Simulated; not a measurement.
Run report: HfN, geometry relaxation (part 1 of 2)

HfN (Fm-3m, 2 atoms in the cell), computed with DFT PBEsol, scalar-relativistic, plane waves, PAW, no spin polarisation.

The structure was built on a prototype by a generator; it need not be a known phase.

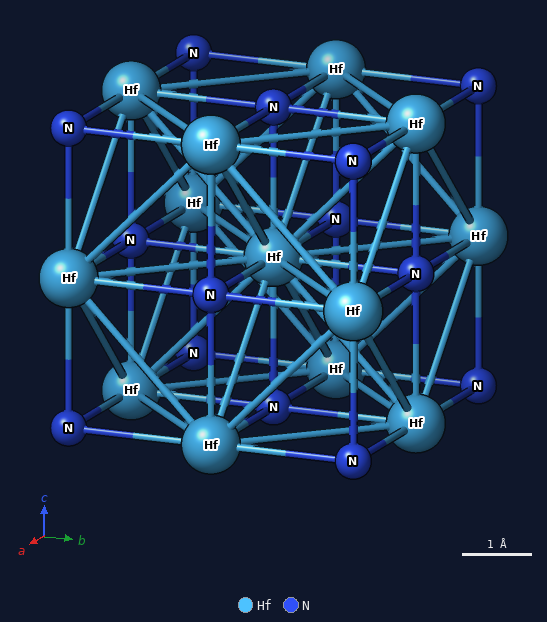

Figure 1. The starting structure (ball-and-stick view of the cell 4 times as large as that of the calculation, set on its symmetry axes, seen slightly off an axis). Near neighbours in the crystal (not all of them lie inside the picture): Hf has 12 Hf at 3.19 Å and 6 N at 2.26 Å; N has 6 Hf at 2.26 Å.

### Summary

```json
{"quantity": "outcome", "value": "converged"}
{"quantity": "space group (tolerance 0.01 Å)", "value": "Fm-3m (225)"}
{"quantity": "electrons treated", "value": "31"}
{"quantity": "free energy", "value": "−15980.2512 eV"}
{"quantity": "Fermi energy", "value": "23.968 eV"}
{"quantity": "gap on the k-point mesh", "value": "none (metallic)"}
{"quantity": "pressure", "value": "0.00 GPa"}
{"quantity": "final volume", "value": "22.80 Å³"}
{"quantity": "largest force (length of the vector) at the end", "value": "under 0.001 eV/Å"}
{"quantity": "final cell", "value": "a = 3.183 Å, b = 3.183 Å, c = 3.183 Å, α = 60.00°, β = 60.00°, γ = 60.00°"}
{"quantity": "hardware", "value": "2 threads of AMD EPYC (Zen 3), 64 GiB of memory available, shared host"}
{"quantity": "wall time", "value": "13 s (CPU time 25 s)"}
{"quantity": "peak memory", "value": "0.5 GiB"}
```

### Notes

Spin–orbit coupling is left out, which matters for Hf. The cell holds an odd number of electrons but the run has no spin polarisation.

### The input
```yaml
crystal:
  lattice:
    - [0.0, 2.2590026142, 2.2590026142]
    - [2.2590026142, 0.0, 2.2590026142]
    - [2.2590026142, 2.2590026142, 0.0]
  atoms:
    - { symbol: Hf, position: [0.5, 0.5, 0.5] }
    - { symbol: "N", position: [0.0, 0.0, 0.0] }
basis:
  ecutwfc: 420
kpoints:
  mp_grid: { grid: [16, 16, 16] }
hamiltonian:
  xc: pbesol
scf:
  occupations: { method: gaussian, width: 0.1 }
output:
  forces: true
  stress: true
  eigenvalues: true
relax:
  adjacent_minimum: "off"
  f_tol: 0.005
  max_steps: 80
  cell: { stress_tol: 0.05 }
```

Launched with:
```bash
dft run input.yaml --threads 2 --pin off --max-ram 4096MiB --backend cpu --events-out ev --progress --plain --runs-dir out
```

### The program's output
```
Engine: dft, x86_64-unknown-linux-gnu
Pseudopotentials: kind: paw
Pseudopotential: Hf, paw, valence charge 26, recommended cutoff 420 eV (normal), Hf.paw
Pseudopotential: N, paw, valence charge 5, recommended cutoff 420 eV (normal), N.paw
Functional definition: PBEsol
  exchange = pbesol_x
  correlation = pbesol_c
Crystal: 2 atoms, lattice volume = 23.056 Å³
Basis set: ecut = 420 eV, 459 PW (Γ), exchange–correlation on 48×48×48 points (8 copies of the dense FFT grid, shifted against one another)
Bands: 20, of which v1, the nominal top of the filled ones, is band 16 counted from 1 (15 counted from 0)
Symmetry: 48 space group operations
Space group: Fm-3m (ITA 225), of the structure as read, at distance tolerance 2.8e-5 Å
k-points: 145 of 4096
Non-local potential: Hf, projectors of the file, l = 0: 3, l = 1: 2, l = 2: 2, l = 3: 3
Non-local potential: N, projectors of the file, l = 0: 2, l = 1: 2, l = 2: 1
PAW form: soft (Blöchl's): semilocal exchange-correlation on the pseudo side does not see the compensation charge
PAW frozen core: Hf, regenerated for the run's functional, and the local potential with it (the file was generated under x = pbe(κ = 0.804, μ = 0.2195149727645171), c = pbe(β = 0.06672455060314922))
PAW frozen core: N, regenerated for the run's functional, and the local potential with it (the file was generated under x = pbe(κ = 0.804, μ = 0.2195149727645171), c = pbe(β = 0.06672455060314922))
PAW one-centre angular grid: Hf, 590 points (default); XC on 64 Gauss nodes
PAW one-centre angular grid: N, 110 points (default); XC on 64 Gauss nodes
Initial density: superposition of atomic densities (neutral atoms: chi_scale 0, normalization atom), corrected by the library's trained network
Initial wavefunctions: pseudopotential atomic-orbital guess
Functional: x = pbesol(κ = 0.804, μ = 0.12345679012345678), c = pbesol(β = 0.046)
SCF iter   1: F=—  HF=-15980.252766 eV  |F-HF|=—  |Δ(HF+E_count)|=         —  Δρ=8.31e-3  dr2=1.40e-2  ethr=1.77e-3  ⟨swp⟩=4.9  Hψ=12100  notcnv=0
preconditioner: auto → Kerker (q_TF=auto, 2.866 Å⁻¹)  [metal: Δε(μ)=0.004 eV  Ē_g=18.958 eV  σ=0.100 eV  W_gap=0.02  n_scr=14 (ndim 8)  ℏωp=41.6 eV  f_vac=0.000  D(μ)=0.63/eV (n_scr^D=0)]
SCF iter   2: F=—  HF=-15980.248969 eV  |F-HF|=—  |Δ(HF+E_count)|=   3.80e-3  Δρ=2.35e-3  dr2=9.31e-4  ethr=4.50e-5  ⟨swp⟩=1.8  Hψ=4383  notcnv=0
SCF iter   3: F=—  HF=-15980.248754 eV  |F-HF|=—  |Δ(HF+E_count)|=   2.16e-4  Δρ=8.74e-4  dr2=1.21e-4  ethr=3.00e-6  ⟨swp⟩=2.0  Hψ=3360  notcnv=0
SCF iter   4: F=—  HF=-15980.248739 eV  |F-HF|=—  |Δ(HF+E_count)|=   1.47e-5  Δρ=3.29e-4  dr2=1.61e-5  ethr=3.89e-7  ⟨swp⟩=2.0  Hψ=5103  notcnv=0
SCF iter   5: F=—  HF=-15980.248712 eV  |F-HF|=—  |Δ(HF+E_count)|=   2.69e-5  Δρ=9.42e-5  dr2=1.31e-6  ethr=5.20e-8  ⟨swp⟩=2.3  Hψ=5203  notcnv=0
SCF iter   6: F=—  HF=-15980.248713 eV  |F-HF|=—  |Δ(HF+E_count)|=   1.55e-6  Δρ=1.93e-5  dr2=5.85e-8  ethr=3.23e-10  ⟨swp⟩=5.1  Hψ=14658  notcnv=0
SCF iter   7: F=-15980.248713 eV  HF=-15980.248713 eV  |F-HF|=1.48e-8  |Δ(HF+E_count)|=   1.08e-7  Δρ=5.00e-6  dr2=4.24e-9  ethr=1.89e-10  ⟨swp⟩=5.0  Hψ=10889  notcnv=0
SCF 1 converged in 7 iterations: F = -15980.248713 eV  dr2 = 4.24e-9
  greatest PAW one-centre occupation: 0.998 electrons in one spin orbital (limit 2), on the Hf atom at site 0 (counted from 0), in its partial waves of l = 3
relax step   1: F+E_penalty+E_count = -15980.24871335 eV  Δ(F+E_penalty+E_count) = +0.000e0 eV  max|allowed force component| = 1.452e-28 eV/Å  Δτ_max = 0.0000 Å  P = -3.039 GPa  Ω = 23.056 Å³  (7 SCF iters, dr2 threshold 1.00e-7 eV, accepted)
Crystal: 2 atoms, lattice volume = 22.676 Å³
Initial density: handed on by an earlier stage of this run
Initial wavefunctions: those handed on with the density
iter 1 solved again at ethr=3.78e-6 eV; its pass at ethr=3.10e-3 eV (dr2=1.17e-3 eV) is discarded
SCF iter   1: F=—  HF=-15980.251889 eV  |F-HF|=—  |Δ(HF+E_count)|=         —  Δρ=2.26e-3  dr2=1.13e-3  ethr=3.78e-6  ⟨swp⟩=2.2  Hψ=14326  notcnv=0
preconditioner: auto → Kerker (q_TF=auto, 2.874 Å⁻¹)  [metal: Δε(μ)=0.013 eV  Ē_g=19.062 eV  σ=0.100 eV  W_gap=0.07  n_scr=14 (ndim 8)  ℏωp=42.0 eV  f_vac=0.000  D(μ)=0.61/eV (n_scr^D=0)]
SCF iter   2: F=—  HF=-15980.251640 eV  |F-HF|=—  |Δ(HF+E_count)|=   2.49e-4  Δρ=5.27e-4  dr2=6.05e-5  ethr=3.64e-6  ⟨swp⟩=2.0  Hψ=3892  notcnv=0
SCF iter   3: F=—  HF=-15980.251631 eV  |F-HF|=—  |Δ(HF+E_count)|=   9.33e-6  Δρ=2.64e-4  dr2=1.37e-5  ethr=1.95e-7  ⟨swp⟩=2.0  Hψ=4710  notcnv=0
SCF iter   4: F=—  HF=-15980.251632 eV  |F-HF|=—  |Δ(HF+E_count)|=   7.00e-7  Δρ=1.66e-4  dr2=6.44e-6  ethr=4.43e-8  ⟨swp⟩=2.0  Hψ=4640  notcnv=0
SCF iter   5: F=—  HF=-15980.251629 eV  |F-HF|=—  |Δ(HF+E_count)|=   3.07e-6  Δρ=2.90e-5  dr2=1.94e-7  ethr=6.45e-10  ⟨swp⟩=3.8  Hψ=13592  notcnv=0
SCF iter   6: F=-15980.251629 eV  HF=-15980.251629 eV  |F-HF|=7.28e-8  |Δ(HF+E_count)|=   3.06e-7  Δρ=1.42e-5  dr2=3.37e-8  ethr=6.25e-10  ⟨swp⟩=5.2  Hψ=12119  notcnv=0
SCF 2 converged in 6 iterations: F = -15980.251629 eV  dr2 = 3.37e-8
relax step   2: F+E_penalty+E_count = -15980.25162889 eV  Δ(F+E_penalty+E_count) = -2.916e-3 eV  max|allowed force component| = 4.010e-29 eV/Å  Δτ_max = 0.0000 Å  P = +1.690 GPa  Ω = 22.676 Å³  energy of the carried Pulay correction = +1.237e-3 eV  (6 SCF iters, dr2 threshold 2.00e-7 eV, accepted)
Crystal: 2 atoms, lattice volume = 22.810 Å³
iter 1 solved again at ethr=5.01e-7 eV; its pass at ethr=3.10e-3 eV (dr2=1.55e-4 eV) is discarded
SCF iter   1: F=—  HF=-15980.251917 eV  |F-HF|=—  |Δ(HF+E_count)|=         —  Δρ=8.11e-4  dr2=1.47e-4  ethr=5.01e-7  ⟨swp⟩=2.0  Hψ=14010  notcnv=0
preconditioner: auto → Kerker (q_TF=auto, 2.871 Å⁻¹)  [metal: Δε(μ)=0.010 eV  Ē_g=19.045 eV  σ=0.100 eV  W_gap=0.06  n_scr=14 (ndim 8)  ℏωp=41.9 eV  f_vac=0.000  D(μ)=0.62/eV (n_scr^D=0)]
SCF iter   2: F=—  HF=-15980.251883 eV  |F-HF|=—  |Δ(HF+E_count)|=   3.45e-5  Δρ=1.81e-4  dr2=7.35e-6  ethr=4.76e-7  ⟨swp⟩=2.0  Hψ=3870  notcnv=0
SCF iter   3: F=—  HF=-15980.251883 eV  |F-HF|=—  |Δ(HF+E_count)|=   6.66e-8  Δρ=9.20e-5  dr2=1.70e-6  ethr=2.37e-8  ⟨swp⟩=2.0  Hψ=4919  notcnv=0
SCF iter   4: F=—  HF=-15980.251883 eV  |F-HF|=—  |Δ(HF+E_count)|=   1.08e-7  Δρ=5.94e-5  dr2=8.29e-7  ethr=5.49e-9  ⟨swp⟩=2.0  Hψ=4640  notcnv=0
SCF iter   5: F=-15980.251882 eV  HF=-15980.251882 eV  |F-HF|=2.08e-8  |Δ(HF+E_count)|=   3.67e-7  Δρ=9.42e-6  dr2=2.11e-8  ethr=6.45e-10  ⟨swp⟩=3.3  Hψ=12277  notcnv=0
SCF 3 converged in 5 iterations: F = -15980.251882 eV  dr2 = 2.11e-8
relax step   3: F+E_penalty+E_count = -15980.25188236 eV  Δ(F+E_penalty+E_count) = -2.535e-4 eV  max|allowed force component| = 1.975e-29 eV/Å  Δτ_max = 0.0000 Å  P = -0.027 GPa  Ω = 22.810 Å³  energy of the carried Pulay correction = +7.976e-4 eV  (5 SCF iters, dr2 threshold 2.00e-7 eV, accepted)
Initial wavefunctions: pseudopotential atomic-orbital guess (no wavefunctions were taken with the density)
iter 1 solved again at ethr=8.29e-9 eV; its pass at ethr=3.10e-3 eV (dr2=2.57e-6 eV) is discarded
SCF iter   1: F=—  HF=-15980.251144 eV  |F-HF|=—  |Δ(HF+E_count)|=         —  Δρ=5.83e-5  dr2=1.49e-7  ethr=8.29e-9  ⟨swp⟩=3.7  Hψ=21468  notcnv=0
preconditioner: auto → Kerker (q_TF=auto, 2.871 Å⁻¹)  [metal: Δε(μ)=0.011 eV  Ē_g=19.042 eV  σ=0.100 eV  W_gap=0.06  n_scr=14 (ndim 8)  ℏωp=41.9 eV  f_vac=0.000  D(μ)=0.61/eV (n_scr^D=0)]
SCF iter   2: F=—  HF=-15980.251142 eV  |F-HF|=—  |Δ(HF+E_count)|=   1.69e-6  Δρ=3.05e-5  dr2=4.85e-8  ethr=4.80e-10  ⟨swp⟩=2.0  Hψ=4603  notcnv=0
SCF iter   3: F=—  HF=-15980.251142 eV  |F-HF|=—  |Δ(HF+E_count)|=   2.50e-8  Δρ=1.55e-5  dr2=1.05e-8  ethr=1.57e-10  ⟨swp⟩=2.0  Hψ=5045  notcnv=0
SCF iter   4: F=—  HF=-15980.251142 eV  |F-HF|=—  |Δ(HF+E_count)|=   1.16e-8  Δρ=2.24e-6  dr2=5.49e-10  ethr=3.37e-11  ⟨swp⟩=2.0  Hψ=5160  notcnv=0
SCF iter   5: F=—  HF=-15980.251142 eV  |F-HF|=—  |Δ(HF+E_count)|=  1.06e-10  Δρ=1.23e-6  dr2=1.69e-10  ethr=1.77e-12  ⟨swp⟩=2.0  Hψ=5159  notcnv=0
SCF iter   6: F=-15980.251142 eV  HF=-15980.251142 eV  |F-HF|=3.64e-12  |Δ(HF+E_count)|=  5.64e-11  Δρ=1.87e-7  dr2=4.40e-12  ethr=1.00e-12  ⟨swp⟩=4.5  Hψ=15205  notcnv=0
SCF 4 converged in 6 iterations: F = -15980.251142 eV  dr2 = 4.40e-12
relax step   4: F+E_penalty+E_count = -15980.25114186 eV  Δ(F+E_penalty+E_count) = +7.405e-4 eV  max|allowed force component| = 2.183e-29 eV/Å  Δτ_max = 0.0000 Å  P = -0.070 GPa  Ω = 22.810 Å³  stress off target by 6.98e-2 GPa  SCF on the basis re-selected at this cell (its energy is not comparable with the rows above)  (6 SCF iters)
basis re-selected at this cell: Δ(F+E_penalty+E_count) = +7.405e-4 eV, ΔP = -0.043 GPa vs the last step (what re-selecting the basis moved, of the pressure what is left beyond the Pulay correction that the steps carried, after the strain that the cell walked since its last selection, with what the two solves' SCF thresholds leave and, on support functions, any second-order correction that the steps lacked; it is no measure of the basis error at this ecutwfc). This SCF's stress stands 6.98e-2 GPa from its target on what of the cell is left free (relax.cell.stress_tol is 5.00e-2 GPa) and its largest allowed force component is 2.18e-29 eV/Å (relax.f_tol is 5.00e-3 eV/Å): not within both, so this SCF does not close the relaxation
Crystal: 2 atoms, lattice volume = 22.805 Å³
iter 1 solved again at ethr=8.35e-10 eV; its pass at ethr=3.10e-3 eV (dr2=2.59e-7 eV) is discarded
```
